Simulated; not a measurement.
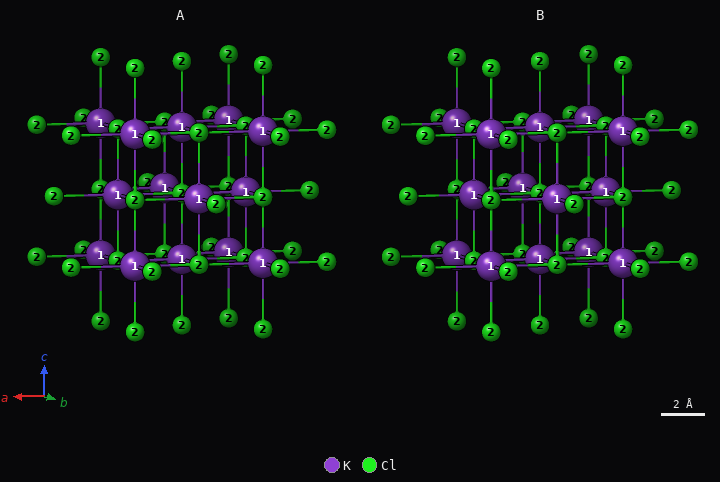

Two geometries of solid KCl (built on the rocksalt type) at its r2SCAN-relaxed geometry: one is the relaxed structure, the other was perturbed away from it. A ball-and-stick model of the conventional cell (4 times the calculation's cell), seen from a free direction. Lengths and directions refer to the drawn axes.

The calculation used an electronic-structure code, DFT, r2SCAN, plane waves, PAW. Settings: plane-wave cutoff 500 eV; k-point mesh 8 × 8 × 8; occupations fixed; no spin polarisation.

Which is the distorted one, and what does the distortion cost?

Answer. Structure B is the perturbed one. The cell is strained by +3.0 % along a and none across it (volume +3.0 %). The atoms were relaxed with r2SCAN under that strain, and this is a single point on that geometry. Some distances before and after: Cl–K 3.145 → 3.145 to 3.239 Å. The space group (tolerance 0.01 Å) goes from Fm-3m (No. 225) to I4/mmm (No. 139). Energy change: +3.3 meV per atom. Pressure: 0.0 GPa before, −0.5 GPa after. The principal stresses (compression positive) are −1.1 GPa along a and −0.1 GPa across it. All forces vanish by symmetry. The band gap: 5.83 eV before, 5.72 eV after.

Timing: of two timed runs behind this (r2SCAN single point; inputs of 2 atoms), the shorter took 1.5 s of wall time and the longer 2.3 s, on 4 threads of Arm Neoverse V2. Launch command: `dft run input.yaml --threads 4 --pin off --max-ram 4608MiB --backend cpu --events-out ev --progress --plain --runs-dir out`. The hosts were shared, so the times are rough. The program was a development build.
